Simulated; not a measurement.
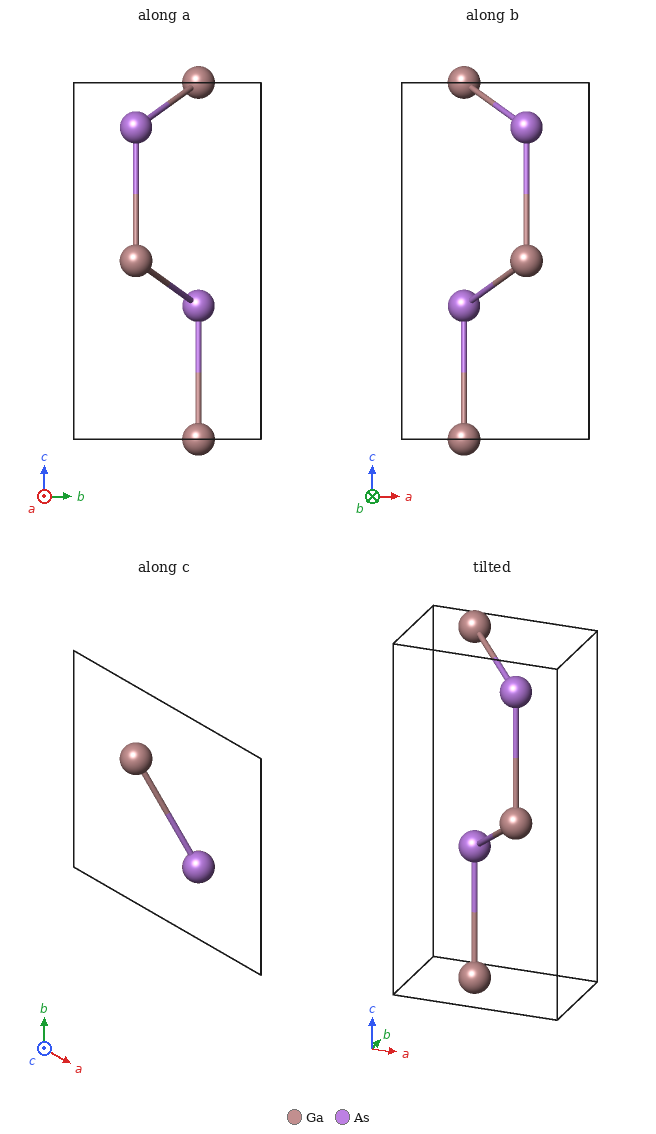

A ball-and-stick rendering, viewed along the a axis, along the b axis, along the c axis and slightly off an axis. The lines enclose the conventional unit cell; boundary atoms appear with their images.

Lattice parameters: a = 3.988 Å, b = 3.988 Å, c = 6.575 Å, α = 90.00°, β = 90.00°, γ = 120.00°.

Q: Reconstruct the structure as a table of Wyckoff sites.

A: Space group P6_3mc (No. 186).
```json
{"atom": "Ga", "site": "2b", "x": "0.3333", "y": "0.6667", "z": "0.0005"}
{"atom": "As", "site": "2b", "x": "0.3333", "y": "0.6667", "z": "0.3745"}
```

The model was built from a structure type filled with these elements by a generator (whether the compound takes this form wasn't checked). Relaxation method: unnamed code, DFT PBEsol, scalar-relativistic, plane waves, PAW.

Cost: the PBEsol cell relaxation behind this (4 atoms in its input) took 4.3 min on one thread of Intel Xeon at 2.5 GHz (Skylake/Cascade Lake), with a peak memory of 0.48 GiB. The host was shared, so the time is rough. The program was a development build.
